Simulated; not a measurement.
System: B, space group P6/mmm (No. 191).

Structure:
```
B
1.0
     2.85916    0.00000    0.00000
    -1.42958    2.47611    0.00000
     0.00000    0.00000    2.83562
B
3
Direct
  0.00000 0.00000 0.00000
  0.33333 0.66667 0.50000
  0.66667 0.33333 0.50000
```

Input of one of the runs behind the figure:
```
crystal:
  lattice:
    - [2.8205211326, 0.0, 0.0]
    - [-1.4102605663, 2.4426429528, 0.0]
    - [0.0, 0.0, 2.7972999477]
  atoms:
    - { symbol: B, position: [0.0, 0.0, 0.0] }
    - { symbol: B, position: [0.3333333333, 0.6666666667, 0.5] }
    - { symbol: B, position: [0.6666666667, 0.3333333333, 0.5] }
hamiltonian:
  xc: r2scan
  pseudopotentials:
    kind: paw
    paw:
      B: "pseudopotentials/B.paw"
basis:
  ecutwfc: 500
  fft_grid_basis: typed
kpoints:
  mp_grid: { grid: [14, 14, 12], shift: [0, 0, 0] }
magnetization:
  spin_polarized: false
scf:
  occupations: { method: fermi_dirac, width: 0.1 }
  lower_state_search: "off"
output:
  stress: true
  write_density: true
  write_potential: true
  elf: true
  volumetric_format: npy
```

Launched with:
```bash
dft run input.yaml --threads 1 --pin off --max-ram 3584MiB --backend cpu --events-out ev --progress --plain --runs-dir out
```

Method: plane-wave DFT, scalar-relativistic PAW made under PBE with cores redone for the functional, no dispersion; the given relaxed cell is scaled uniformly, energy at zero smearing counts from the unscaled cell, pressure at the given Fermi-Dirac smearing is positive in compression. Level: r2SCAN, no spin polarisation.

| setting | value |
| --- | --- |
| wave cutoff | 500 eV |
| smearing width | 0.1 eV |
| k mesh | 14×14×12 |

V(given) is 6.69 Å³/atom.

Predict the energy change per atom and pressure against V/V(given). The V/V(given) takes the values 0.88, 0.92, 0.96, 1.00, 1.04, 1.08, 1.12.

A third-order Birch–Murnaghan fit gives V0 = 6.69 Å³/atom, B0 = 226 GPa and B′ = 3.7. The energy change per atom is 82.94 meV at V/V(given) 0.88 and 56.98 meV at 1.12; the lowest computed point is at V/V(given) 1.00 (0.00 meV). The pressure falls from 36.63 GPa at V/V(given) 0.88 to −20.68 GPa at 1.12, and changes sign near 1.00.

```tsv
V/V(given)	energy change per atom (meV)	pressure (GPa)
0.88	82.94	36.63
0.92	34.37	22.04
0.96	8.00	9.98
1.00	0.00	0.01
1.04	7.18	-8.24
1.08	26.91	-15.06
1.12	56.98	-20.68
```

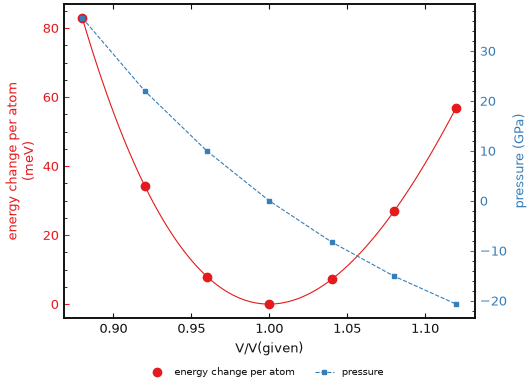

Cost: 7 timed runs behind this (r2SCAN equation of state; inputs of 3 atoms) needed 5.7 to 9.4 s of wall time each (median 8.2 s), on one thread of Intel Xeon Platinum 8259CL (Skylake/Cascade Lake). The hosts were shared with other jobs. The program was a development build.
